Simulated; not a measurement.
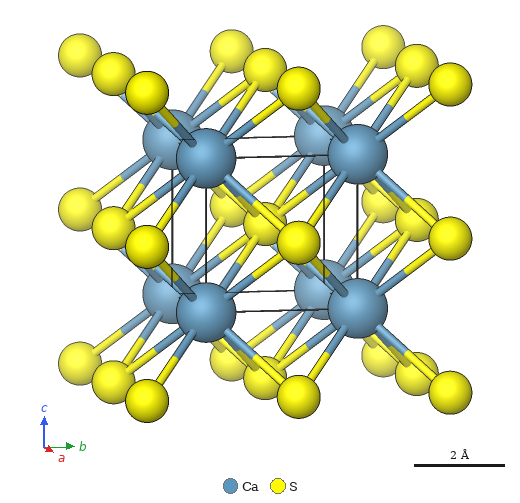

This ball-and-stick model is shown slightly off an axis. The parallelepiped is the conventional unit cell. Neighbours across the faces are drawn wherever a bond reaches them.

CaS, caesium chloride (CsCl, B2) type, space group Pm-3m (No. 221), a = 3.477 Å, b = 3.477 Å, c = 3.477 Å, α = 90.00°, β = 90.00°, γ = 90.00°. The cell started as a structure type filled with these elements by a generator (whether the compound takes this form wasn't checked). Earlier steps of the study, as a rule a relaxation of our own, may have changed the cell and positions, so they can lie some per cent off the listed ones. The program was used for an electronic-structure calculation on it.

This one geometry was computed with an electronic-structure code (DFT, plane waves, PAW) at six levels of theory: LDA, dielectric-dependent PBE0 (fraction 1/eps_inf of PBE), HSE06, PBE, LC-wPBE and r2SCAN. It was relaxed beforehand with r2SCAN.

Which level gives the highest pressure at this volume, and what does that say about its equilibrium volume?

Answer. Highest: dielectric-dependent PBE0 (fraction 1/eps_inf of PBE) (0.2 GPa) and PBE (0.6 GPa), which points to the largest equilibrium volume. Lowest, with the smallest volume: LDA (-4.4 GPa). Levels within 0.5 GPa of each other can't be told apart.

How does the band gap change with the level of theory?

Answer. LDA: a gap of 1.12 eV, direct; PBE: a gap of 1.34 eV, direct; r2SCAN: a gap of 1.79 eV, direct; HSE06: a gap of 2.26 eV, direct; dielectric-dependent PBE0 (fraction 1/eps_inf of PBE): a gap of 2.34 eV, direct; LC-wPBE: a gap of 7.03 eV, direct.

Collect the results in a table.

Answer.
| level | cutoff (eV) | k-mesh of the run's cell | gap (eV) | pressure (GPa) |
| --- | --- | --- | --- | --- |
| LDA | 420 | 8×8×8 | 1.12 | -4.4 |
| dielectric-dependent PBE0 (fraction 1/eps_inf of PBE) | 420 | 6×6×6 | 2.34 | 0.2 |
| HSE06 | 420 | 6×6×6 | 2.26 | 0.0 |
| PBE | 420 | 8×8×8 | 1.34 | 0.6 |
| LC-wPBE | 420 | 6×6×6 | 7.03 | -0.6 |
| r2SCAN | 500 | 8×8×8 | 1.79 | 0.0 |

Gaps are taken on the k-mesh, the band path or extra points of each run.

Cost: 6 timed runs behind this (inputs of 2 atoms) needed 0.79 to 46 s of wall time each (median 13 s), on 2 threads of AMD EPYC 7R43 (Zen 3). Of these: LDA single point, 0.79 s; PBE band structure, 0.93 s; r2SCAN single point, 2.5 s; LC-wPBE single point, 23 s; HSE06 single point, 37 s. Launch command: `dft run input.yaml --threads 2 --pin off --max-ram 2211MiB --backend cpu --events-out ev --progress --plain --runs-dir out`. The times give a sense of scale, and aren't a controlled comparison. The hosts were shared with other jobs. The program was a development build.
